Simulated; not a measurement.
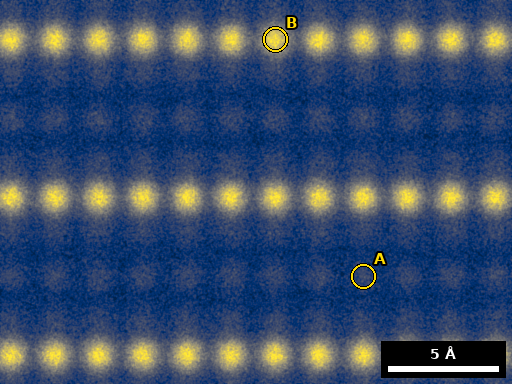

Dark-field STEM-like image of KBiS$_{2}$ (R-3m, No. 166) along [210]. The image is simulated as a sum over atoms of Z^1.7, blurred by a 1.06 Å probe (no channelling). The probe carries 15 % of its weight in a tail 2.5 times as wide. The display is stretched by a gamma of 0.65; percentages refer to the linear signal. Shot noise was added. Structure: the geometry relaxed at fixed volume with DFT PBEsol, scalar-relativistic, plane waves, PAW.

```
K Bi S
1.0
     4.03771    0.00000    0.00000
    -2.01885    3.49676    0.00000
     0.00000    0.00000   21.67641
K Bi S
3 3 6
Direct
  0.66667 0.33333 0.83333
  0.33333 0.66667 0.16667
  0.00000 0.00000 0.50000
  0.00000 0.00000 0.00000
  0.66667 0.33333 0.33333
  0.33333 0.66667 0.66667
  0.33333 0.66667 0.92752
  0.00000 0.00000 0.73914
  0.00000 0.00000 0.26086
  0.66667 0.33333 0.07248
  0.66667 0.33333 0.59419
  0.33333 0.66667 0.40581
```

> Which atoms make up the marked columns?

A: K (1 K per 6.99 Å along the beam; about 10 % of the brightest peak). B: Bi (1 Bi per 6.99 Å along the beam; the brightest kind). Brightness is counted from the darkest point of the image.

The PBEsol fixed-volume relaxation behind this (4 atoms in its input) took 30 s on 4 threads of Arm Neoverse N1. The command was `dft run input.yaml --threads 4 --pin off --max-ram 4096MiB --backend cpu --events-out ev --progress --plain --runs-dir out`. The host was shared, and the program was a development build.
